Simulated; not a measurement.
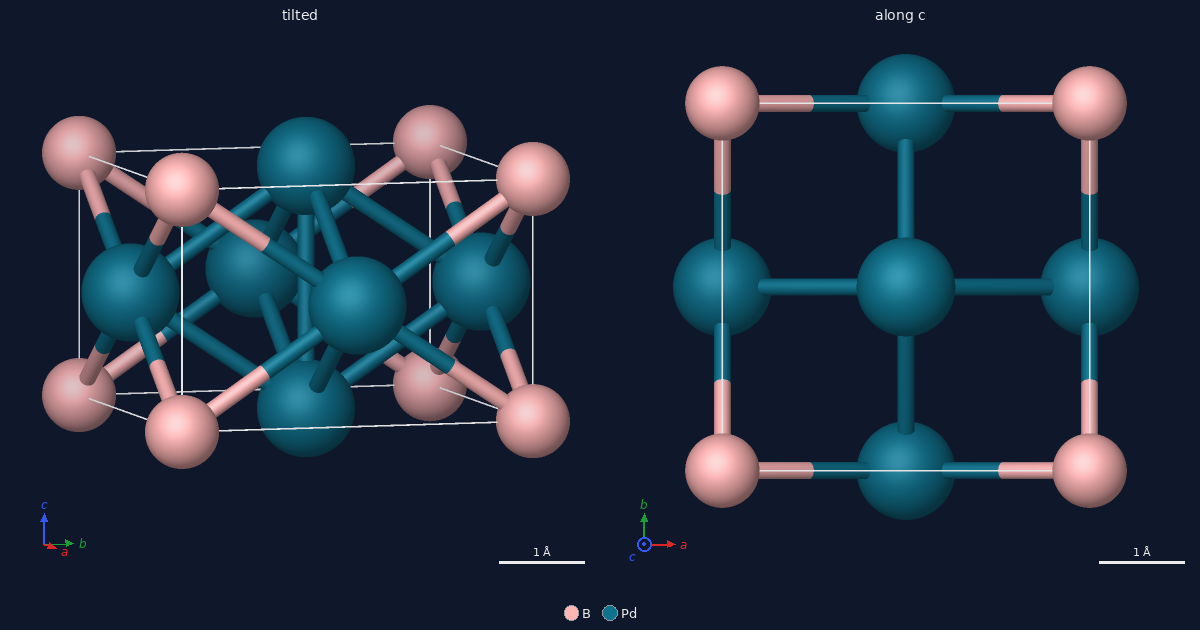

The crystal in a ball-and-stick representation, seen slightly off an axis and along the c axis. The conventional unit cell is drawn as a box. Cell: a = 4.33 Å, b = 4.33 Å, c = 2.88 Å, α = 90.00°, β = 90.00°, γ = 90.00°.

The model was built from a structure type filled with these elements by a generator (whether the compound takes this form wasn't checked). Earlier steps of the study may have refined or changed the cell and positions. It was run through an electronic-structure code as a DFT input.

**State composition, symmetry and coordination.**

Chemical formula BPd3. The space group is P4/mmm (No. 123); the lattice is primitive tetragonal. The cell comprises 1 formula unit: 1 B, 3 Pd. Each B has eight Pd in a cubic arrangement at about 2.6 Å. Pd takes two kinds of site: 1c with ten Pd at about 2.6 to 2.9 Å; 2e with six Pd and four B (about 2.6 to 2.9 Å to Pd, 2.6 Å to B). The bonds build a three-dimensional framework.

The calculation: DFT PBE, scalar-relativistic, plane waves, PAW, with a kinetic-energy cutoff of 420 eV, k-grid 12×12×16, Gaussian smearing of 0.1 eV, no spin polarisation.

**How large a gap does the method give, if there is one?**

No gap: in this calculation bands cross the Fermi level.

**List the Bader charges.**

B +0.04 e; Pd -0.04 to 0.00 e.

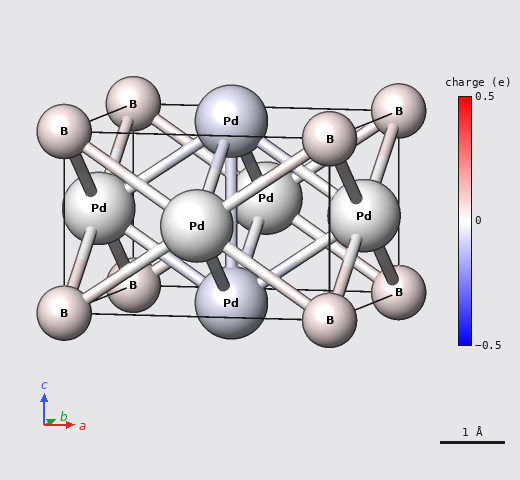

The atoms coloured by those charges. The run's cell of 4 atoms is drawn.

**Does the calculation find this structure at rest?**

Yes. All forces vanish to within 0.01 eV/Å. The pressure is 0.0 GPa, close to zero.

Time and hardware: the PBE single point behind this (4 atoms in its input) took 3.7 min of wall time on one thread of Intel Xeon at 2.5 GHz (Skylake/Cascade Lake), with a peak memory of 0.77 GiB. The command was `dft run input.yaml --threads 1 --pin off --max-ram 2560MiB --backend cpu --events-out ev --progress --plain --runs-dir out`. The host was shared, so the time is rough. The program was a development build.
